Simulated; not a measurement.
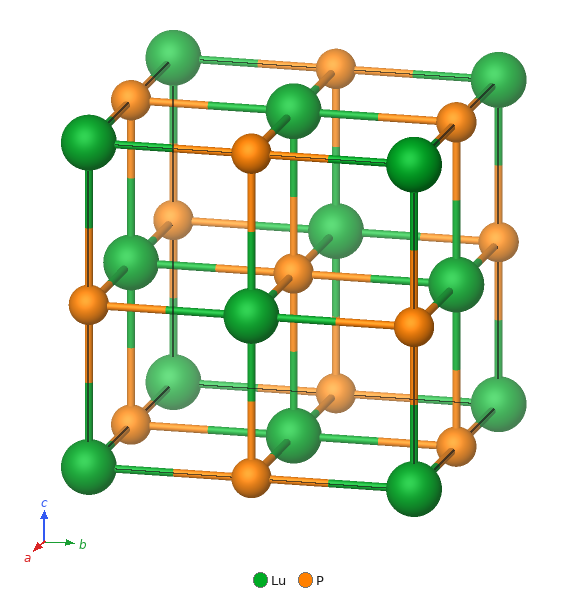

The structure above is drawn in ball-and-stick style and viewed slightly off an axis. The conventional unit cell is outlined; an atom on or near a face, edge or corner is repeated at each equivalent position. Cell: a = 5.53 Å, b = 5.53 Å, c = 5.53 Å, α = 90.00°, β = 90.00°, γ = 90.00°.

The starting point was a random cell made by a generator, so it need not be a real form of the compound. Earlier steps of the study may have refined or changed the cell and positions. The program was used for an electronic-structure calculation on it.

Describe the crystal.

The stoichiometry is LuP. The symmetry is that of Fm-3m (No. 225), on a face-centred cubic lattice. This arrangement goes by the name rock salt (NaCl type). In the cell are 4 Lu, 4 P, which makes 4 formula units. The Lu atoms are each bonded to six P in an octahedral arrangement at about 2.8 Å. P bonds to six Lu in an octahedral arrangement at about 2.8 Å. The bonds build a three-dimensional framework.

Results below were computed with an electronic-structure code, DFT PBE, scalar-relativistic, plane waves, PAW; the settings were 420 eV cutoff, k-points about 0.11 Å⁻¹ apart, Gaussian smearing of 0.1 eV, no spin polarisation.

Predict the gap.

A metal: bands cross the Fermi level.

State the Bader charges by element.

Lu +1.72 e; P -1.72 e.

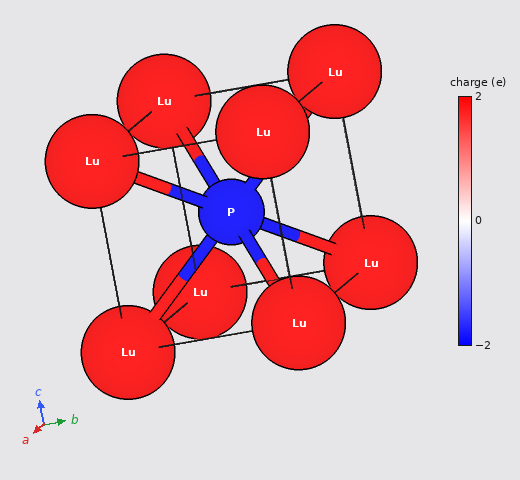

The atoms coloured by those charges. The run's cell of 2 atoms is drawn, so axes and origin can differ from the first picture.

Is the structure in equilibrium?

Yes. All forces vanish to within 0.01 eV/Å. The pressure is 0.0 GPa, close to zero.

Time and hardware: the PBE single point behind this (2 atoms in its input) took 36 s on one thread of Arm Neoverse V1, with a peak memory of 0.46 GiB. The command was `dft run input.yaml --threads 1 --pin off --max-ram 2560MiB --backend cpu --events-out ev --progress --plain --runs-dir out`. The host was shared with other jobs. The program was a development build.
